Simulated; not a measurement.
GeSe2: single-point calculation

- system: GeSe2 (P-3m1, 3 atoms in the cell)
- method: DFT, r2SCAN, plane waves, PAW, no spin polarisation

The structure was built on a prototype by a generator. The run did not end well. The geometry comes from this level: r2scan-rvv10. Figures and captions count atoms from 1; the log counts them from 0 in places.

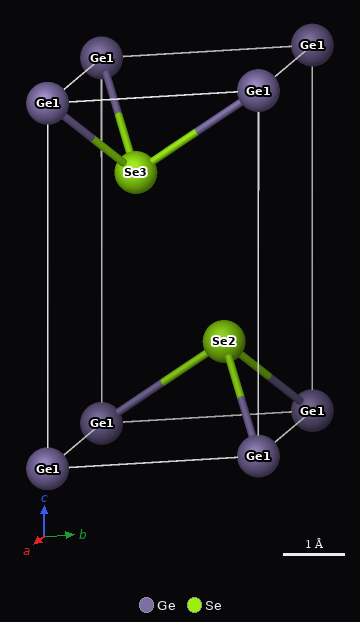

Figure 1. The input geometry (ball-and-stick view of the cell of the calculation, seen slightly off an axis; atoms are numbered from 1 in the order of the input). Near neighbours in the crystal (not all of them lie inside the picture): Ge has 6 Se at 2.56 Å; Se has 3 Ge at 2.56 Å.

**What the run reported**

- outcome: not converged
- space group (tolerance 0.01 Å): P-3m1 (164)
- hardware: 4 threads of an x86-64 CPU, shared host
- wall time: 2.5 s (CPU time 7.9 s)
- peak memory: 0.5 GiB

Some settings of this run were drawn to be unusual or wrong. The run did not converge. Its last values are not results.

**Input file**
```yaml
crystal:
  lattice:
    - [3.5983186786, 0.0, 0.0]
    - [-1.7991593393, 3.1162353866, 0.0]
    - [0.0, 0.0, 6.1461566117]
  atoms:
    - { symbol: Ge, position: [0.0, 0.0, 0.0] }
    - { symbol: Se, position: [0.3333333333, 0.6666666667, 0.2423790611] }
    - { symbol: Se, position: [0.6666666667, 0.3333333333, 0.7576209389] }
kpoints:
  mp_grid: { grid: [6, 6, 4] }
hamiltonian:
  xc: r2scan
scf:
  occupations: { method: fermi_dirac, width: 0.02 }
  n_extra_bands: 4
  max_iter: 3
output:
  forces: true
  stress: true
  eigenvalues: true
```

Launch command:
```bash
dft run input.yaml --threads 4 --pin off --max-ram 3686MiB --backend cpu --events-out ev --progress --plain --runs-dir out
```

**Output**
```
scf.n_extra_bands = 4 over 23 filled bands (N_el = 46.0): the run solves 27 bands
Engine: dft, x86_64-unknown-linux-gnu
Pseudopotentials: kind: paw
Pseudopotential: Ge, paw, valence charge 14, recommended cutoff 500 eV (meta_gga), Ge.paw
Pseudopotential: Se, paw, valence charge 16, recommended cutoff 500 eV (meta_gga), Se.paw
Functional definition: r2SCAN
  parameter k0 = 0.174
  parameter k1 = 0.065
  parameter a1 = 4.9479
  exchange = r2scan_x(k0 = k0, k1 = k1, a1 = a1)
  correlation = r2scan_c
Crystal: 3 atoms, lattice volume = 68.918 Å³
Basis set: ecut = 500 eV, 1775 PW (Γ), exchange–correlation on 108×108×180 points (64 copies of the dense FFT grid, shifted against one another)
Bands: 27, of which v1, the nominal top of the filled ones, is band 23 counted from 1 (22 counted from 0)
Symmetry: 12 space group operations
Space group: P-3m1 (ITA 164), of the structure as read, at distance tolerance 4.1e-5 Å
k-points: 24 of 144
Non-local potential: Ge, projectors of the file, l = 0: 2, l = 1: 2, l = 2: 3, l = 3: 1
Non-local potential: Se, projectors of the file, l = 0: 2, l = 1: 2, l = 2: 3, l = 3: 1
PAW form: soft (Blöchl's): semilocal exchange-correlation on the pseudo side does not see the compensation charge
PAW frozen core: Ge, regenerated for the run's functional (the file was generated under x = pbe(κ = 0.804, μ = 0.2195149727645171), c = pbe(β = 0.06672455060314922))
PAW frozen core: Se, regenerated for the run's functional (the file was generated under x = pbe(κ = 0.804, μ = 0.2195149727645171), c = pbe(β = 0.06672455060314922))
PAW one-centre angular grid: Ge, 590 points (default); XC on 160 Gauss nodes
PAW one-centre angular grid: Se, 590 points (default); XC on 160 Gauss nodes
Initial density: superposition of atomic densities (neutral atoms: chi_scale 0, normalization atom), corrected by the library's trained network
Initial wavefunctions: pseudopotential atomic-orbital guess
Functional: x = r2scan, c = r2scan; τ floored in thin density (d = 2e-4 eV/Å³)
SCF iter   1: F=—  HF=-15259.572808 eV  |F-HF|=—  |Δ(HF+E_count)|=         —  Δρ=7.81e-3  dr2=6.34e-2  dr2_τ=7.25e-3  ethr=1.77e-3  ⟨swp⟩=4.0  Hψ=5734  notcnv=0
preconditioner: auto → Resta (q_TF=auto, 2.551 Å⁻¹)  ε∞=4.0  [insulator: Δε(μ)=0.150 eV  Ē_g=10.359 eV  σ=0.020 eV  W_gap=0.95  n_scr=22 (ndim 8)  ℏωp=17.9 eV  f_vac=0.078  D(μ)=0.16/eV (n_scr^D=0)  ε∞_Penn≈4.0]
SCF iter   2: F=—  HF=-15259.595636 eV  |F-HF|=—  |Δ(HF+E_count)|=   2.28e-2  Δρ=3.44e-3  dr2=9.16e-3  dr2_τ=1.69e-4  ethr=1.38e-4  ⟨swp⟩=3.0  Hψ=3772  notcnv=0
SCF iter   3: F=—  HF=-15259.595561 eV  |F-HF|=—  |Δ(HF+E_count)|=   7.49e-5  Δρ=1.07e-3  dr2=5.24e-4  dr2_τ=1.03e-5  ethr=1.99e-5  ⟨swp⟩=3.0  Hψ=3361  notcnv=0
Error: did not converge after 3 iterations: dr2 = 5.24e-4 (threshold 1.00e-7), under the density mixer `msr1`, which `scf.mixing.algorithm: auto` chose by the deck's other keys (type `scf.mixing.algorithm: msr1` to keep it); raise `scf.max_iter`, which need not help a stalled SCF, or adjust the mixing (`scf.mixing`) or, under a smearing, its width (`scf.occupations.width`, in either direction: another width is another result); this SCF holds its density and magnetisation to the symmetry operations that it keeps, and cannot end on a state that breaks one of them: if the state sought breaks one, re-run with `crystal.symmetry.detect: false`, without `crystal.symmetry.time_reversal: true`, on a non-collinear deck whose state breaks time reversal, with `crystal.symmetry.time_reversal: false` beside it (there exact exchange or a DFT+U term alone can polarise the run; a magnetic state wants starting moments), where the deck allows it (that run may end on another state, and need not converge either); this run sums exchange and correlation on more points than the dense box has (`basis.xc_grid`), where a deck that converges on the dense box may not converge: try another level (where the key is left out runs that use forces, runs that use the stress, dielectric runs by a finite field, finite-displacement phonons, runs of phonons.displacement_patterns under a GGA or a meta-GGA, phonons by method: dfpt, dielectric runs by the response, runs on support functions, runs on PAW files under a meta-GGA or a hybrid on one, runs at kind: all_electron or under a hybrid on a GGA, runs under a text's formulas of a gradient, and runs on PAW files that evaluate rPW86 or Becke's exchange or LYP's correlation can take a finer level, which can go by the root key accuracy; a number is taken as typed), or, where it is served, `1`, the dense box, on which forces and the stress change with where the atoms sit on the grid; a lower level also moves a field's Born charges, by the response (dielectric, § Limitations, in the input reference) or by a finite field; under a meta-GGA, try another mixer (`scf.mixing.algorithm: anderson` or `broyden`); mind that the stability of the state on which such a run converges can go unchecked at the default of `scf.lower_state_search`; see `basis.xc_grid`, Limitations — the other mixer that `auto` picks from is left to try (`scf.mixing.algorithm: broyden`); it can need more iterations, either can converge an SCF that the other leaves open, and the two can end on different states; the input reference at `scf.mixing.algorithm` says more, and from which start to try it
```
